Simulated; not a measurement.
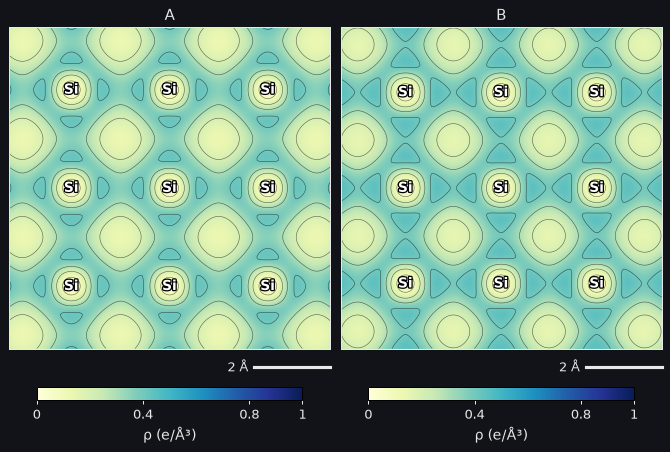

Si. The valence pseudo-density of two cells that differ in size, on the (010) plane of each (indices in the axes of the calculation cell), at one length scale and on one colour scale: A has 17.2 Å³ an atom and B 15.9.

The calculation used Kohn-Sham DFT of a periodic cell, PBE, built-in PAW.

In a PAW calculation such maps are meaningful between the atoms, not at the nuclei.

The larger cell:

```
CELL_PARAMETERS angstrom
2.58177 0.00000 0.00000
0.00000 2.58177 0.00000
0.00000 0.00000 2.58177
ATOMIC_POSITIONS crystal
Si 0.50000 0.50000 0.50000
```

The smaller cell: a = 2.515 Å, b = 2.515 Å, c = 2.515 Å, α = 90.00°, β = 90.00°, γ = 90.00°.

**What changes from the larger cell to the smaller?**

From the larger cell to the smaller, the shortest Si–Si contact goes from 2.58 to 2.52 Å, and the density at its midpoint from 0.36 to 0.4 e/Å³; the pressure goes from −5 to 2.5 GPa.

Time and hardware: of two timed runs behind this (PBE single point), the shorter took 0.61 s of wall time and the longer 0.65 s, on one thread of Intel Xeon at 2.3 GHz. The hosts were shared, and the program was a development build.
